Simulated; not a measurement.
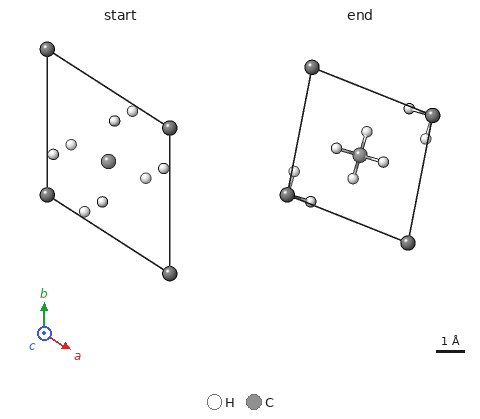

The structure of solid H4C (built on the Sn4Ir-68 type type) before (left) and after (right) a relaxation, at one scale.

The picture is a ball-and-stick view of the cell of the calculation, seen along the c axis.

Level of theory: DFT, PBEsol, plane waves, PAW. Set-up: plane-wave cutoff 420 eV; k-point mesh 6 × 6 × 4; occupations fermi dirac; smearing width 0.03 eV; no spin polarisation; cell and atoms relaxed; force threshold 0.01 eV/Å; at most 120 steps.

Question: What changed between the two?

Answer: Over 34 accepted moves (39 points after the start) the energy falls by 27.696 eV per cell of the calculation. The largest force component goes from 0.85 to 0.0036 eV/Å. The pressure goes from −20.13 to 0.01 GPa. At 5 points the geometry stayed and the basis and grid were re-selected for the new cell (energy shift of 18.9 meV per cell of the calculation at most each time). The largest moves relative to the cell, 1.41 Å, are those of H atoms. C stays in place. The volume changes by +4.8 %, with a = b 5.341 → 4.764 Å (−10.8 %), c 5.079 → 5.726 Å (+12.7 %), γ 122.7° → 100.8°. Among the contacts that change: C–H 2.226 → 1.098 Å. New near contacts form, among them: C–H (2.23 → 1.10 Å). The space group stays Ccce (No. 68). The run took 51 s on 4 threads of Arm Neoverse V1, with other jobs on the host, peak memory 0.43 GiB.

Limits of the set-up: without a dispersion correction the spacing of layers or molecules that only dispersion holds together is unreliable.
